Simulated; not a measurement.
System: Ag (space group P6/mmm).

Method: plane-wave DFT, scalar-relativistic PAW made under PBE with cores redone for the functional, no dispersion; the given relaxed cell is scaled uniformly, energy at zero smearing counts from the unscaled cell, pressure at the given Fermi-Dirac smearing is positive in compression. All runs: no spin polarisation.

smearing width 0.1 eV; k mesh 9×9×13.

Settings that differ: r2SCAN: wave cutoff 500 eV; PBE: wave cutoff 420 eV; V(given) differs: r2SCAN 17.66 Å³/atom, PBE 18.25 Å³/atom.

Describe the result: the energy change per atom against V/V(given), with one curve for each functional. The cases: r2SCAN; PBE.

The fitted equilibrium volumes, smallest first, are r2SCAN 17.66, PBE 18.25 Å³/atom. The fitted bulk moduli, smallest first, are PBE 86.3, r2SCAN 98.1 GPa.

r2SCAN:
```json
{"V/V(given)": "0.88", "energy change per atom (meV)": "104"}
{"V/V(given)": "0.92", "energy change per atom (meV)": "42"}
{"V/V(given)": "0.96", "energy change per atom (meV)": "10"}
{"V/V(given)": "1.00", "energy change per atom (meV)": "0"}
{"V/V(given)": "1.04", "energy change per atom (meV)": "8"}
{"V/V(given)": "1.08", "energy change per atom (meV)": "29"}
{"V/V(given)": "1.12", "energy change per atom (meV)": "60"}
```

PBE:
```json
{"V/V(given)": "0.88", "energy change per atom (meV)": "93.61"}
{"V/V(given)": "0.92", "energy change per atom (meV)": "37.53"}
{"V/V(given)": "0.96", "energy change per atom (meV)": "8.45"}
{"V/V(given)": "1.00", "energy change per atom (meV)": "0.00"}
{"V/V(given)": "1.04", "energy change per atom (meV)": "7.32"}
{"V/V(given)": "1.08", "energy change per atom (meV)": "26.68"}
{"V/V(given)": "1.12", "energy change per atom (meV)": "55.16"}
```

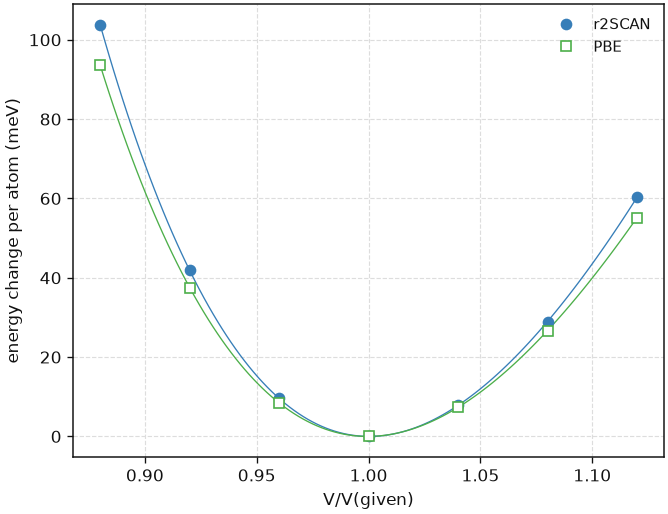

Wall time of the runs with 3 atoms in the input: PBE equation of state (7 runs), 11 to 17 s each; r2SCAN equation of state (7 runs), 18 to 30 s each. They ran on one thread of Intel Xeon Platinum 8259CL (Skylake/Cascade Lake). Launch command: `dft run input.yaml --threads 1 --pin off --max-ram 3584MiB --backend cpu --events-out ev --progress --plain --runs-dir out`. This isn't a like-for-like benchmark. The hosts were shared, and the program was a development build.
